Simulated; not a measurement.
CaHfF$_{6}$

```
CELL_PARAMETERS angstrom
6.85051 0.00000 0.00000
0.00000 6.85051 0.00000
0.00000 0.00000 6.85051
ATOMIC_POSITIONS crystal
Ca 0.50000 0.00000 0.00000
Ca 0.00000 0.50000 0.00000
Ca 0.00000 0.00000 0.50000
Ca 0.50000 0.50000 0.50000
Hf 0.00000 0.00000 0.00000
Hf 0.50000 0.50000 0.00000
Hf 0.50000 0.00000 0.50000
Hf 0.00000 0.50000 0.50000
F 0.00000 0.25000 0.25000
F 0.50000 0.75000 0.25000
F 0.50000 0.25000 0.75000
F 0.00000 0.75000 0.75000
F 0.50000 0.25000 0.25000
F 0.00000 0.75000 0.25000
F 0.00000 0.25000 0.75000
F 0.50000 0.75000 0.75000
F 0.25000 0.00000 0.25000
F 0.75000 0.50000 0.25000
F 0.75000 0.00000 0.75000
F 0.25000 0.50000 0.75000
F 0.75000 0.00000 0.25000
F 0.25000 0.50000 0.25000
F 0.25000 0.00000 0.75000
F 0.75000 0.50000 0.75000
F 0.25000 0.25000 0.00000
F 0.75000 0.75000 0.00000
F 0.75000 0.25000 0.50000
F 0.25000 0.75000 0.50000
F 0.75000 0.25000 0.00000
F 0.25000 0.75000 0.00000
F 0.25000 0.25000 0.50000
F 0.75000 0.75000 0.50000
```

Space group Fm-3m; a structure generated by program, which may or may not match a known phase.

Theory: DFT PBE, scalar-relativistic, plane waves, PAW.

Core electrons are frozen (PAW), and the valence fields are smoothed inside the atomic spheres.

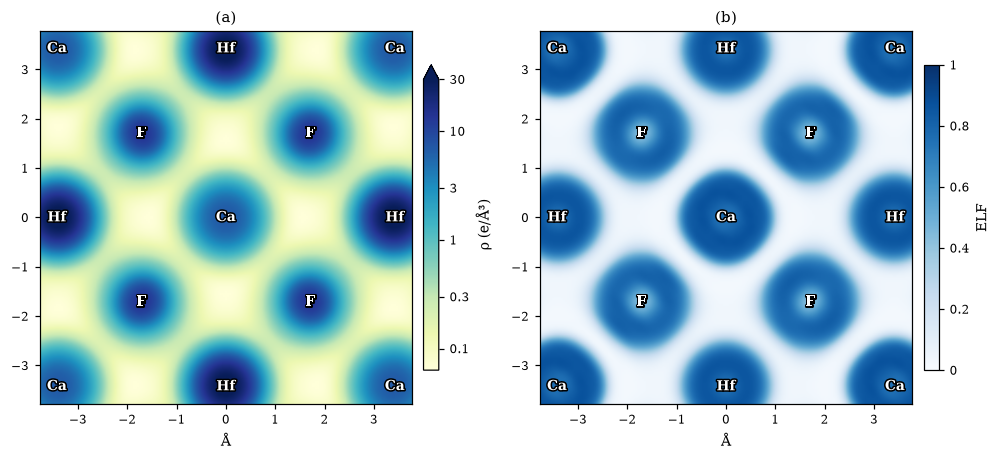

Figure 1. (a) valence electron density; (b) electron localisation function on the (001) plane of the conventional cell.

> Describe what can be read from this map.

- The plane passes through Ca, Hf and F nuclei.
- Ca–F (2.42 Å): the density is about 0.19 e/Å³ at the midpoint; the ELF is about 0.05 at the midpoint; an ionic contact with no shared pair.
- Hf–F (2.42 Å): ρ is about 0.28 e/Å³ halfway; the ELF is about 0.10 at the midpoint: no shared electron pair shows on this line.
- Between the atoms the lowest density in this plane is 0.06 e/Å³.
- The features right at Ca and Hf lie inside the PAW spheres, where the map follows smoothed inner orbitals and isn't to be read closely.

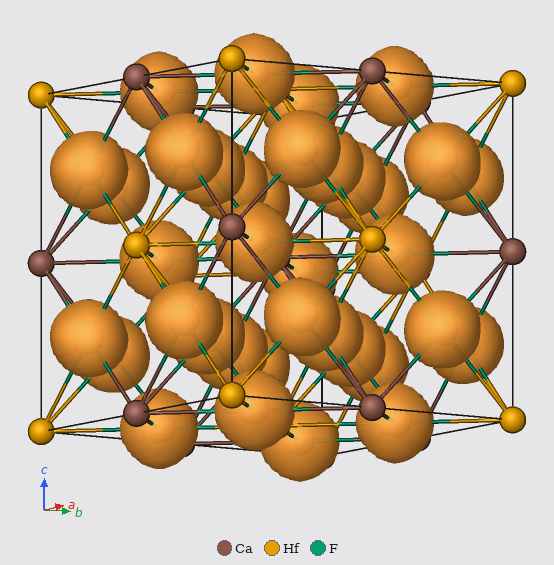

Figure 2. Isosurface of the electron localisation function at 0.7 (orange), seen at an oblique angle. Core shells and regions of very low density are left out. Sticks mark near contacts.

> Describe the localisation domains.

At this value the surface marks out 24 regions wrapped around F (the valence shell of each), counted in one cell of 32 atoms. Any copies at cell faces, edges or corners count once.

> Does the calculation make it a metal, or give it a gap?

It is gapped, with a Kohn–Sham gap of 2.6 eV at the computed k-points (the band edges may lie off the mesh, which would make the gap smaller).

Run time: the PBE cell relaxation behind this (8 atoms in its input) took 5.1 s of wall time on one thread of Intel Xeon 6975P-C (Granite Rapids), with a peak memory of 0.47 GiB. Launch command: `dft run input.yaml --threads 1 --pin off --max-ram 2048MiB --backend cpu --events-out ev --progress --plain --runs-dir out`. The host was shared, so the time is rough. The program was a development build.
